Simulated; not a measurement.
**Run report: Ru, geometry relaxation (part 2 of 2)**

Ru (1 atom in the cell); DFT, r2SCAN, plane waves, PAW, no spin polarisation; cutoff 500 eV, 8×8×8 k-mesh, Fermi–Dirac smearing. The structure is a generated one, with these elements put on the sites of a known structure type; it need not be a known phase. Some settings of this run were made unusual or wrong on purpose.

Geometry of the input (Å; fractional positions):
```
0.0000  3.5866  3.5866
3.5866  0.0000  3.5866
3.5866  3.5866  0.0000
Ru 0.0000  0.0000  0.0000
```

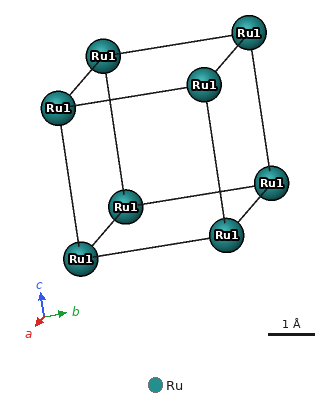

*The geometry at step 3 of the log (ball-and-stick view of the cell of the calculation, seen slightly off an axis; atoms are numbered from 1 in the order of the input).*

## What the program printed, continued
```
relax step   6: F+E_penalty+E_count = -5884.60153862 eV  Δ(F+E_penalty+E_count) = -7.488e-1 eV  max|allowed force component| = 0.000e0 eV/Å  Δτ_max = 0.0000 Å  P = -16.867 GPa  Ω = 43.063 Å³  energy of the carried Pulay correction = +7.345e-3 eV  (12 SCF iters, accepted)
SCF 7 converged in 12 iterations: F = -5885.579620 eV  dr2 = 5.03e-14
relax step   7: F+E_penalty+E_count = -5885.57962005 eV  Δ(F+E_penalty+E_count) = -9.781e-1 eV  max|allowed force component| = 0.000e0 eV/Å  Δτ_max = 0.0000 Å  P = -24.799 GPa  Ω = 35.443 Å³  energy of the carried Pulay correction = +8.955e-3 eV  (12 SCF iters, accepted)
SCF 8 converged in 10 iterations: F = -5886.793135 eV  dr2 = 2.68e-12
relax step   8: F+E_penalty+E_count = -5886.79313509 eV  Δ(F+E_penalty+E_count) = -1.214e0 eV  max|allowed force component| = 0.000e0 eV/Å  Δτ_max = 0.0000 Å  P = -34.962 GPa  Ω = 28.884 Å³  energy of the carried Pulay correction = +1.046e-2 eV  (10 SCF iters, accepted)
SCF 9 converged in 9 iterations: F = -5888.250184 eV  dr2 = 3.69e-12
relax step   9: F+E_penalty+E_count = -5888.25018354 eV  Δ(F+E_penalty+E_count) = -1.457e0 eV  max|allowed force component| = 0.000e0 eV/Å  Δτ_max = 0.0000 Å  P = -45.528 GPa  Ω = 23.098 Å³  energy of the carried Pulay correction = +1.184e-2 eV  (9 SCF iters, accepted)
SCF 10 converged in 8 iterations: F = -5889.728059 eV  dr2 = 3.90e-12
relax step  10: F+E_penalty+E_count = -5889.72805871 eV  Δ(F+E_penalty+E_count) = -1.478e0 eV  max|allowed force component| = 0.000e0 eV/Å  Δτ_max = 0.0000 Å  P = -46.964 GPa  Ω = 18.142 Å³  energy of the carried Pulay correction = +1.303e-2 eV  (8 SCF iters, accepted)
SCF 11 converged in 8 iterations: F = -5890.626085 eV  dr2 = 4.54e-12
relax step  11: F+E_penalty+E_count = -5890.62608502 eV  Δ(F+E_penalty+E_count) = -8.980e-1 eV  max|allowed force component| = 0.000e0 eV/Å  Δτ_max = 0.0000 Å  P = -9.486 GPa  Ω = 13.951 Å³  energy of the carried Pulay correction = +1.395e-2 eV  (8 SCF iters, accepted)
SCF 12 converged in 9 iterations: F = -5890.629731 eV  dr2 = 1.19e-12
relax step  12: F+E_penalty+E_count = -5890.62973133 eV  Δ(F+E_penalty+E_count) = -3.646e-3 eV  max|allowed force component| = 0.000e0 eV/Å  Δτ_max = 0.0000 Å  P = +9.045 GPa  Ω = 13.184 Å³  energy of the carried Pulay correction = +1.411e-2 eV  (9 SCF iters, accepted)
SCF 13 converged in 10 iterations: F = -5890.639110 eV  dr2 = 3.12e-13
relax step  13: F+E_penalty+E_count = -5890.63910966 eV  Δ(F+E_penalty+E_count) = -9.378e-3 eV  max|allowed force component| = 0.000e0 eV/Å  Δτ_max = 0.0000 Å  P = -0.081 GPa  Ω = 13.530 Å³  energy of the carried Pulay correction = +1.404e-2 eV  (10 SCF iters, accepted)
SCF 14 converged in 8 iterations: F = -5890.639111 eV  dr2 = 4.12e-13
relax step  14: F+E_penalty+E_count = -5890.63911117 eV  Δ(F+E_penalty+E_count) = -1.504e-6 eV  max|allowed force component| = 0.000e0 eV/Å  Δτ_max = 0.0000 Å  P = -0.001 GPa  Ω = 13.527 Å³  energy of the carried Pulay correction = +1.404e-2 eV  (8 SCF iters, accepted)
Basis set: ecut = 500 eV, 331 PW (Γ), exchange–correlation on 80×80×80 points (64 copies of the dense FFT grid, shifted against one another)
Initial wavefunctions: pseudopotential atomic-orbital guess (no wavefunctions were taken with the density)
iter 1 solved again at ethr=3.80e-7 eV; its pass at ethr=3.10e-3 eV (dr2=6.09e-5 eV) is discarded
SCF iter   1: F=—  HF=-5890.634800 eV  |F-HF|=—  |Δ(HF+E_count)|=         —  Δρ=1.62e-3  dr2=2.72e-5  dr2_τ=4.34e-4  ethr=3.80e-7  ⟨swp⟩=3.1  Hψ=2900  notcnv=0
SCF iter   2: F=—  HF=-5890.634876 eV  |F-HF|=—  |Δ(HF+E_count)|=   7.64e-5  Δρ=7.98e-4  dr2=6.28e-6  dr2_τ=1.79e-5  ethr=1.70e-7  ⟨swp⟩=1.2  Hψ=375  notcnv=0
SCF iter   3: F=—  HF=-5890.634902 eV  |F-HF|=—  |Δ(HF+E_count)|=   2.61e-5  Δρ=8.25e-5  dr2=5.04e-7  dr2_τ=1.75e-7  ethr=3.92e-8  ⟨swp⟩=2.0  Hψ=581  notcnv=0
SCF iter   4: F=—  HF=-5890.634901 eV  |F-HF|=—  |Δ(HF+E_count)|=   1.18e-6  Δρ=1.92e-5  dr2=5.92e-9  dr2_τ=1.30e-8  ethr=3.15e-9  ⟨swp⟩=2.7  Hψ=579  notcnv=0
SCF iter   5: F=—  HF=-5890.634901 eV  |F-HF|=—  |Δ(HF+E_count)|=   2.79e-8  Δρ=3.67e-6  dr2=4.30e-10  dr2_τ=3.06e-10  ethr=3.70e-11  ⟨swp⟩=2.0  Hψ=582  notcnv=0
SCF iter   6: F=-5890.634901 eV  HF=-5890.634901 eV  |F-HF|=5.46e-12  |Δ(HF+E_count)|=  4.77e-10  Δρ=3.45e-7  dr2=5.35e-12  dr2_τ=9.94e-13  ethr=1.00e-12  ⟨swp⟩=4.1  Hψ=1646  notcnv=0
SCF 15 converged in 6 iterations: F = -5890.634901 eV  dr2 = 5.35e-12
relax step  15: F+E_penalty+E_count = -5890.63490094 eV  Δ(F+E_penalty+E_count) = +4.210e-3 eV  max|allowed force component| = 0.000e0 eV/Å  Δτ_max = 0.0000 Å  P = -0.031 GPa  Ω = 13.527 Å³  stress off target by 3.11e-2 GPa  SCF on the basis re-selected at this cell (its energy is not comparable with the rows above)  (6 SCF iters)
```

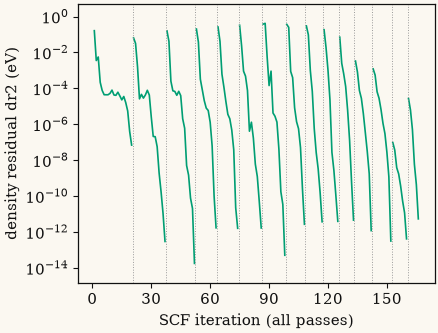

*Convergence of the self-consistent field: density residual dr2 against the SCF iteration. The dotted lines part the SCF passes of the relaxation: geometry steps, rejected trials and re-solves on a re-selected basis.*

The 15 passes take 6 to 20 iterations each, 166 in all.

```
basis re-selected at this cell: Δ(F+E_penalty+E_count) = +4.210e-3 eV, ΔP = -0.031 GPa vs the last step (what re-selecting the basis moved, of the pressure what is left beyond the Pulay correction that the steps carried, after the strain that the cell walked since its last selection, with what the two solves' SCF thresholds leave and, on support functions, any second-order correction that the steps lacked; it is no measure of the basis error at this ecutwfc). The dense FFT grid was sized anew with the basis: this SCF ran on 20×20×20 points, the steps before it on 40×40×40, so part of this shift can come from that change (see relax.cell in the input reference). This SCF's stress stands 3.11e-2 GPa from its target on what of the cell is left free (relax.cell.stress_tol is 5.00e-2 GPa) and its largest allowed force component is 0.00e0 eV/Å (relax.f_tol is 1.00e-2 eV/Å): within both
SCF converged after 6 iterations
Free energy (F): -5890.634901 eV
Harris-Foulkes:  -5890.634901 eV  (|F-HF|=5.46e-12)
Internal energy: -5890.606627 eV  (E = F + TS)
E sigma→0 (E₀):  -5890.620764 eV
Entropy (-TS):   -0.028274 eV (-28.274 meV/atom)
Fermi energy:    23.323114 eV
--- Per-component energies (eV) ---
  E_band       = -67.017896
  E_kinetic    = 514.490007
  E_local      = -1252.793017  (includes V_loc(G=0)·N_el)
  E_nonlocal   = 343.074127
  E_hartree    = 402.468703
  E_xc         = -184.283785
  E_vxc        = -266.998840  (∫ρ·V_xc dr)
  E_paw        = -3478.978610  (= ΣΔE_a)
  E_vpaw       = -228.528425  (= ΣTr[D̂ρ^β])
  E_aug_tail   = 0.000105  (compensation charges beyond the density's cutoff)
  E_vtau       = 18.800684  (kinetic-family band-sum trace: ∫τ·v_τ [+ j·A + Jᵃ·Aᵃ] dr)
  E_ewald      = -2234.273202
  E_core_change = -0.310956  (= ΣΔE_core)
  E_smearing   = -0.028274  (= −TS)
  E_closure    = 0.000000  (closes the sum)
  Σ components = -5890.634901   (vs F -5890.634901, Δ=0.00e0)
--- Forces (eV/Å), atoms counted from 1 ---
  atom   1  Ru    -0.00000000    -0.00000000    -0.00000000
  max |Σ_I F_I| component: 2.67e-32 eV/Å
--- Stress (GPa, compression-positive) ---
       -0.031053      -0.000000      -0.000000
       -0.000000      -0.031053      -0.000000
       -0.000000      -0.000000      -0.031053
  P = ⅓ Tr σ = -0.0311 GPa (-0.311 kbar)
--- Band table (eV; the first three rows and the last of 29) ---
  k-point 0: bands = ["-51.8082", "-20.3452", "-20.3452", "-20.3452", "15.1579", "20.7152", "20.7152", "20.7152", "23.2706", "23.2706", "38.8589", "44.8310"]
  k-point 1: bands = ["-51.7792", "-20.5220", "-20.3682", "-20.3682", "15.8247", "20.4028", "20.9726", "20.9726", "23.1318", "23.1318", "39.9192", "42.4824"]
  k-point 2: bands = ["-51.7086", "-20.9385", "-20.4232", "-20.4232", "17.0838", "20.4617", "21.1325", "21.1325", "23.4462", "23.4462", "39.1960", "41.3416"]
  k-point 28: bands = ["-51.5412", "-21.1043", "-21.1043", "-20.7792", "18.2437", "19.7866", "19.7866", "22.8977", "25.7859", "34.4502", "34.4502", "36.1695"]
--- Relaxed structure (14 steps of the walk, 14 accepted, 1 SCFs on fresh bases) ---
  F+E_penalty+E_count = -5890.63490094 eV   max|allowed force component| = 0.000e0 eV/Å   (the final SCF, on the basis selected at the relaxed cell)
  cell:  # Å, volume = 13.5268 Å³
    - [1.3411178214554745e-33, 1.8911316917542027, 1.8911316917542023]
    - [1.8911316917542027, 1.8600098506171727e-33, 1.8911316917542023]
    - [1.8911316917542027, 1.8911316917542027, 2.5892849521851066e-33]
  atoms:
    - { symbol: Ru, position: [0.0, 0.0, 0.0] }
```

## Trajectory as extended XYZ (Å, eV, eV/Å), 15 frames, from step=1 to step=15
```
1
Lattice="0.0000 3.5866 3.5866 3.5866 0.0000 3.5866 3.5866 3.5866 0.0000" Properties=species:S:1:pos:R:3:forces:R:3 step=1 energy=-5882.40618 pressure_GPa=-2.66
Ru    0.0000    0.0000    0.0000    0.0000   0.0000   0.0000
1
Lattice="0.0000 3.4814 3.4814 3.4814 0.0000 3.4814 3.4814 3.4814 0.0000" Properties=species:S:1:pos:R:3:forces:R:3 step=2 energy=-5882.55470 pressure_GPa=-3.37
Ru    0.0000    0.0000    0.0000    0.0000   0.0000   0.0000
1
Lattice="0.0000 3.3066 3.3066 3.3066 0.0000 3.3066 3.3066 3.3066 0.0000" Properties=species:S:1:pos:R:3:forces:R:3 step=3 energy=-5882.86852 pressure_GPa=-5.03
Ru    0.0000    0.0000    0.0000    0.0000   0.0000   0.0000
1
Lattice="0.0000 3.1317 3.1317 3.1317 0.0000 3.1317 3.1317 3.1317 0.0000" Properties=species:S:1:pos:R:3:forces:R:3 step=4 energy=-5883.28905 pressure_GPa=-7.54
Ru    0.0000    0.0000    0.0000    0.0000   0.0000   0.0000
1
Lattice="0.0000 2.9569 2.9569 2.9569 0.0000 2.9569 2.9569 2.9569 0.0000" Properties=species:S:1:pos:R:3:forces:R:3 step=5 energy=-5883.85269 pressure_GPa=-11.30
Ru    0.0000    0.0000    0.0000    0.0000   0.0000   0.0000
1
Lattice="0.0000 2.7820 2.7820 2.7820 0.0000 2.7820 2.7820 2.7820 0.0000" Properties=species:S:1:pos:R:3:forces:R:3 step=6 energy=-5884.60154 pressure_GPa=-16.87
Ru    0.0000    0.0000    0.0000    0.0000   0.0000   0.0000
1
Lattice="0.0000 2.6072 2.6072 2.6072 0.0000 2.6072 2.6072 2.6072 0.0000" Properties=species:S:1:pos:R:3:forces:R:3 step=7 energy=-5885.57962 pressure_GPa=-24.80
Ru    0.0000    0.0000    0.0000    0.0000   0.0000   0.0000
1
Lattice="0.0000 2.4352 2.4352 2.4352 0.0000 2.4352 2.4352 2.4352 0.0000" Properties=species:S:1:pos:R:3:forces:R:3 step=8 energy=-5886.79313 pressure_GPa=-34.96
Ru    0.0000    0.0000    0.0000    0.0000   0.0000   0.0000
1
Lattice="0.0000 2.2604 2.2604 2.2604 0.0000 2.2604 2.2604 2.2604 0.0000" Properties=species:S:1:pos:R:3:forces:R:3 step=9 energy=-5888.25018 pressure_GPa=-45.53
Ru    0.0000    0.0000    0.0000    0.0000   0.0000   0.0000
1
Lattice="0.0000 2.0855 2.0855 2.0855 0.0000 2.0855 2.0855 2.0855 0.0000" Properties=species:S:1:pos:R:3:forces:R:3 step=10 energy=-5889.72806 pressure_GPa=-46.96
Ru    0.0000    0.0000    0.0000    0.0000   0.0000   0.0000
1
Lattice="0.0000 1.9107 1.9107 1.9107 0.0000 1.9107 1.9107 1.9107 0.0000" Properties=species:S:1:pos:R:3:forces:R:3 step=11 energy=-5890.62608 pressure_GPa=-9.49
Ru    0.0000    0.0000    0.0000    0.0000   0.0000   0.0000
1
Lattice="0.0000 1.8750 1.8750 1.8750 0.0000 1.8750 1.8750 1.8750 0.0000" Properties=species:S:1:pos:R:3:forces:R:3 step=12 energy=-5890.62973 pressure_GPa=9.04
Ru    0.0000    0.0000    0.0000    0.0000   0.0000   0.0000
1
Lattice="0.0000 1.8913 1.8913 1.8913 0.0000 1.8913 1.8913 1.8913 0.0000" Properties=species:S:1:pos:R:3:forces:R:3 step=13 energy=-5890.63911 pressure_GPa=-0.08
Ru    0.0000    0.0000    0.0000    0.0000   0.0000   0.0000
1
Lattice="0.0000 1.8911 1.8911 1.8911 0.0000 1.8911 1.8911 1.8911 0.0000" Properties=species:S:1:pos:R:3:forces:R:3 step=14 energy=-5890.63911 pressure_GPa=-0.00
Ru    0.0000    0.0000    0.0000    0.0000   0.0000   0.0000
1
Lattice="0.0000 1.8911 1.8911 1.8911 0.0000 1.8911 1.8911 1.8911 0.0000" Properties=species:S:1:pos:R:3:forces:R:3 step=15 energy=-5890.63490 pressure_GPa=-0.03
Ru    0.0000    0.0000    0.0000    0.0000   0.0000   0.0000
```

Cost: the run behind this took 43 s of wall time on one thread (processor not recorded). The command was `dft run input.yaml --threads 1 --pin off --max-ram 2560MiB --backend cpu --events-out ev --progress --plain --runs-dir out`. The program was a development build.
